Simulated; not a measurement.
Cs$_{2}$PdF$_{6}$: band-structure calculation (part 2 of 2)

Cs$_{2}$PdF$_{6}$ (P-31m, 9 atoms in the cell); DFT, r2SCAN+rVV10, plane waves, PAW, no spin polarisation; cutoff 500 eV, 6×6×6 k-mesh, Fermi–Dirac smearing of 0.03 eV. The structure was built on a prototype by a generator; it need not be a known phase. The geometry comes from this level: r2scan-rvv10.

Geometry of the input (Å; fractional positions):
```
6.6270  0.0000  0.0000
-3.3135  5.7391  0.0000
0.0000  0.0000  4.9229
Cs 0.6667  0.3333  0.5000
Cs 0.3333  0.6667  0.5000
Pd 0.0000  0.0000  0.0000
F  -0.0000  0.2413  0.2151
F  0.7587  0.7587  0.2151
F  0.0000  0.7587  0.7849
F  0.7587  0.0000  0.7849
F  0.2413  0.2413  0.7849
F  0.2413  0.0000  0.2151
```

## File bands.tsv, continued
```
# largest_residual_norms_ev = 6.658e-4 6.768e-4 6.911e-4 6.835e-4 3.438e-4 2.000e-4 2.848e-4 2.454e-4 3.313e-4 8.921e-4 3.782e-4 8.600e-4 4.644e-4 5.631e-4 5.715e-4 7.221e-4 7.086e-4 6.615e-4 5.809e-4 7.964e-4 6.574e-4 6.157e-4 5.085e-4 6.037e-4 1.041e-3 1.052e-3 1.122e-3 1.480e-3 1.578e-3 1.296e-3 1.236e-3 1.427e-3 1.121e-3 1.449e-3 1.048e-3 1.066e-3 1.223e-3 1.168e-3 1.365e-3 1.663e-3 1.826e-3 1.229e-3 1.342e-3 2.517e-3 1.127e-3
0.000000	-88.926968	-53.739052	-53.739052	-53.646566	-23.930938	-23.543527	-23.543527	-23.446134	-23.446134	-23.336727	-20.424341	-20.247498	-7.888694	-7.888694	-7.010334	-6.743249	-6.613355	-6.613355	-6.437978	-6.437978	-5.929030	-5.624230	-5.624230	-5.587376	-4.530609	-4.530609	-4.159243	-3.471226	-3.344975	-3.344975	-3.152912	-3.152912	-2.940981	-2.777179	-2.777179	-2.622824	-1.696497	-1.482756	-1.482756	1.569660	1.569660	4.881516	6.823654	7.020641	7.821559
0.547399	-88.926972	-53.739067	-53.739045	-53.646567	-23.898972	-23.548718	-23.541238	-23.479594	-23.450061	-23.335189	-20.359773	-20.308315	-7.610841	-7.512366	-7.375171	-6.879317	-6.869539	-6.861498	-6.778724	-6.146275	-5.797530	-5.777812	-5.515398	-5.215505	-4.456244	-4.414237	-4.195013	-3.501156	-3.409042	-3.353691	-3.182588	-3.142090	-2.940598	-2.843135	-2.801890	-2.667088	-1.637640	-1.520147	-1.421341	1.410069	1.532364	5.836586	6.220826	6.769653	6.962224
0.863441	-88.926973	-53.739064	-53.739064	-53.646578	-23.894822	-23.546403	-23.546403	-23.465987	-23.465987	-23.335029	-20.333787	-20.333787	-7.768849	-7.243411	-7.243411	-7.123705	-7.123705	-6.502632	-6.502632	-6.481555	-5.795994	-5.704366	-5.704366	-5.320143	-4.331682	-4.278906	-4.278906	-3.410329	-3.410329	-3.271465	-3.271465	-3.184013	-2.975454	-2.861287	-2.722893	-2.722893	-1.626526	-1.476136	-1.476136	1.455155	1.455155	6.093304	6.093304	6.353787	7.486940
1.761648	-88.926974	-53.739062	-53.739062	-53.646648	-23.841793	-23.569019	-23.569019	-23.439412	-23.419050	-23.419050	-20.405699	-20.239220	-7.609009	-7.609009	-7.317372	-7.286140	-7.286140	-6.940401	-6.302442	-6.302442	-5.626740	-5.594917	-5.594917	-5.194216	-4.435141	-4.103227	-4.103227	-3.583724	-3.481939	-3.481939	-3.132922	-2.990548	-2.990548	-2.896417	-2.793422	-2.793422	-1.603975	-1.603975	-1.428494	1.421217	1.421217	7.070578	7.070578	7.175054	7.244616
2.309047	-88.926971	-53.739058	-53.739053	-53.646630	-23.836238	-23.592121	-23.570853	-23.427819	-23.423257	-23.402286	-20.358889	-20.299279	-7.945582	-7.281057	-7.242303	-7.230362	-7.111351	-6.575216	-6.377987	-6.283536	-5.862451	-5.756151	-5.547496	-5.327126	-4.641514	-4.374766	-4.334206	-3.510655	-3.428961	-3.284001	-3.231016	-3.005347	-2.955601	-2.785096	-2.773434	-2.716805	-1.635739	-1.525867	-1.398836	1.480083	1.568120	6.410252	6.424417	7.514473	7.890047
2.625088	-88.926970	-53.739063	-53.739063	-53.646633	-23.835540	-23.583264	-23.583264	-23.425265	-23.425265	-23.399417	-20.329925	-20.329925	-7.649593	-7.534266	-7.534266	-7.155327	-7.155327	-6.435263	-6.210263	-6.210263	-5.729502	-5.729502	-5.679514	-5.433002	-4.574765	-4.574765	-4.359024	-3.435218	-3.347551	-3.347551	-3.339653	-2.998889	-2.998889	-2.764905	-2.764905	-2.662394	-1.569587	-1.569587	-1.395945	1.551024	1.551024	6.009293	7.142457	7.142457	7.602220
```

## File v_z.tsv
```
# z_ang	v_es[eV]	v_tot[eV]
# format = dft-planar-average/11
# xc	r2scan
# density_cutoff_ev	2500
# datasets	Cs=:simpson_from_first_knot:soft:shift=0	Pd=:simpson_from_first_knot:soft:shift=0	F=:simpson_from_first_knot:soft:shift=0
# lattice	6.626969269	-0.000000000	0.000000000
# lattice	-3.313484634	5.739123737	0.000000000
# lattice	0.000000000	0.000000000	4.922892368
# sites	9
# site	55	3.313484634	1.913041246	2.461446184
# site	55	0.000000000	3.826082491	2.461446184
# site	46	0.000000000	0.000000000	0.000000000
# site	9	-0.799573821	1.384902483	1.058848741
# site	9	2.513910813	4.354221254	1.058848741
# site	9	-2.513910813	4.354221254	3.864043627
# site	9	5.027821626	-0.000000000	3.864043627
# site	9	0.799573821	1.384902483	3.864043627
# site	9	1.599147643	-0.000000000	1.058848741
0.000000	4.915408e0	-1.779637e0
0.109398	4.967327e0	-1.746096e0
0.218795	5.149772e0	-1.701001e0
0.328193	5.374865e0	-1.829025e0
0.437590	5.239237e0	-2.384954e0
0.546988	4.753050e0	-3.235630e0
0.656386	4.222312e0	-4.118483e0
0.765783	3.749249e0	-4.934100e0
0.875181	3.384293e0	-5.601164e0
0.984578	3.156955e0	-6.070681e0
1.093976	3.065841e0	-6.379574e0
1.203374	3.121233e0	-6.487287e0
1.312771	3.321169e0	-6.357035e0
1.422169	3.555766e0	-6.082381e0
1.531567	3.754621e0	-5.761901e0
1.640964	3.910947e0	-5.471108e0
1.750362	3.862350e0	-5.379556e0
1.859759	3.428506e0	-5.705148e0
1.969157	2.934177e0	-6.148494e0
2.078555	2.570383e0	-6.513143e0
2.187952	2.288047e0	-6.863852e0
2.297350	2.098442e0	-7.196595e0
2.406747	2.001062e0	-7.433466e0
2.516145	2.001062e0	-7.433466e0
2.625543	2.098442e0	-7.196595e0
2.734940	2.288047e0	-6.863852e0
2.844338	2.570383e0	-6.513143e0
2.953735	2.934177e0	-6.148494e0
3.063133	3.428506e0	-5.705148e0
3.172531	3.862350e0	-5.379556e0
3.281928	3.910947e0	-5.471108e0
3.391326	3.754621e0	-5.761901e0
3.500723	3.555766e0	-6.082381e0
3.610121	3.321169e0	-6.357035e0
3.719519	3.121233e0	-6.487287e0
3.828916	3.065841e0	-6.379574e0
3.938314	3.156955e0	-6.070681e0
4.047712	3.384293e0	-5.601164e0
4.157109	3.749249e0	-4.934100e0
4.266507	4.222312e0	-4.118483e0
4.375904	4.753050e0	-3.235630e0
4.485302	5.239237e0	-2.384954e0
4.594700	5.374865e0	-1.829025e0
4.704097	5.149772e0	-1.701001e0
4.813495	4.967327e0	-1.746096e0
```

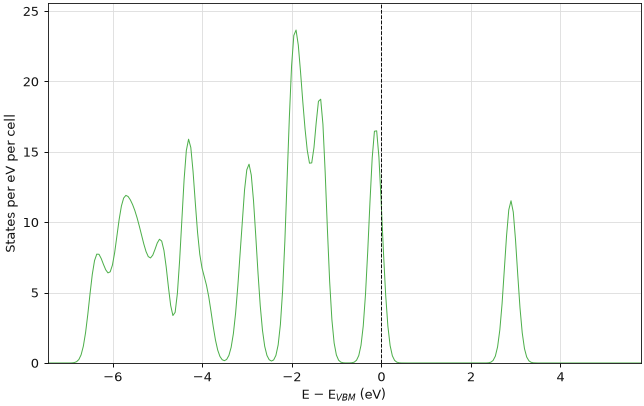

**Figure 1.** Density of states (the curve is built from the levels of the k mesh with Gaussians 0.3 eV wide, which also blur the band edges), with energies from the valence-band top. There is a gap of 2.79 eV on the k-point mesh. Small ripples come from the finite k-point mesh.

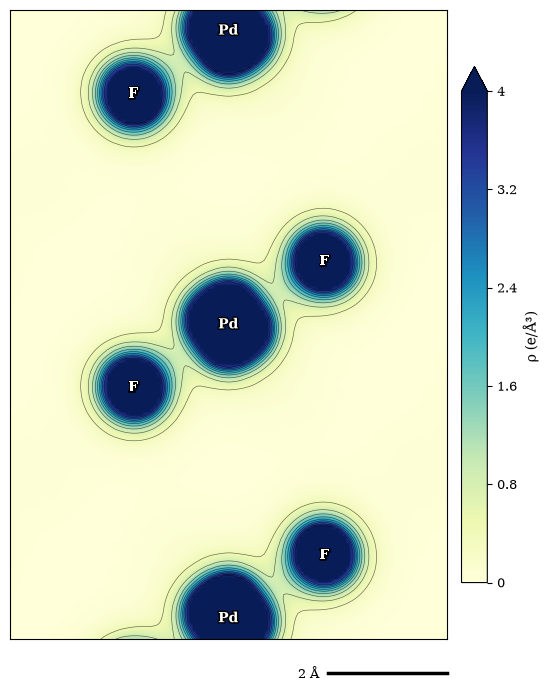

**Figure 2.** Valence electron density on the (100) plane of the conventional cell. The section cuts through Pd and F sites. Pd–F (1.92 Å): ρ at the midpoint is about 0.87 e/Å³. Away from the nuclei the density in this plane falls to 0.004 e/Å³ at its lowest. In a PAW calculation such maps are meaningful between the atoms, not at the nuclei.

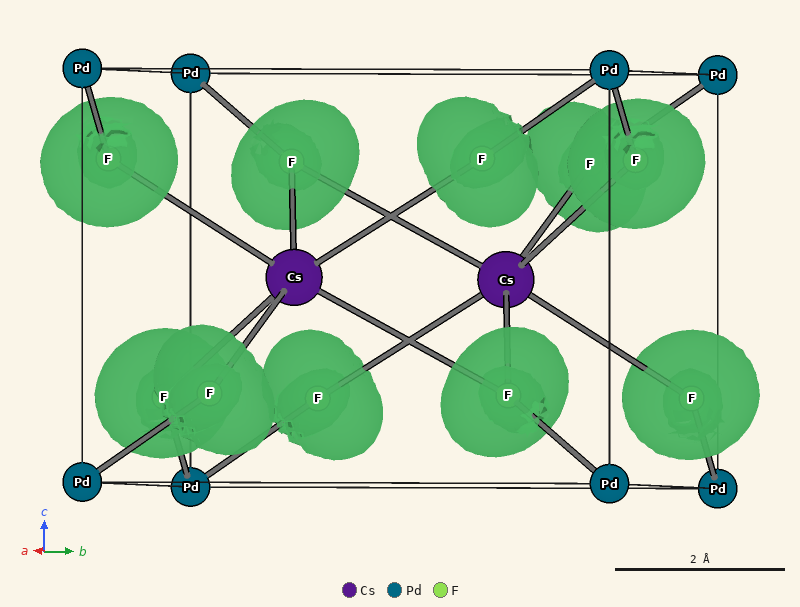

**Figure 3.** Isosurface of the ELF at 0.75 (green), seen at an oblique angle. Only the valence region is drawn (cores and ρ < 0.01 e/Å³ removed). Sticks mark near contacts. The outline is the cell set on symmetry axes. Values along some short contacts: Pd–F (1.92 Å): the ELF is about 0.15 at the midpoint. Cs–F (2.93 Å): the ELF is about 0.15 at the midpoint and 0.05 at its lowest between the atoms (two separate closed shells).

Run time: the r2SCAN+rVV10 single point behind this (9 atoms in its input) took 33 s on 4 threads of Arm Neoverse N1, with a peak memory of 1.4 GiB. Command: `dft run input.yaml --threads 4 --pin off --max-ram 4608MiB --backend cpu --events-out ev --progress --plain --runs-dir out`. The host was shared, and the program was a development build.
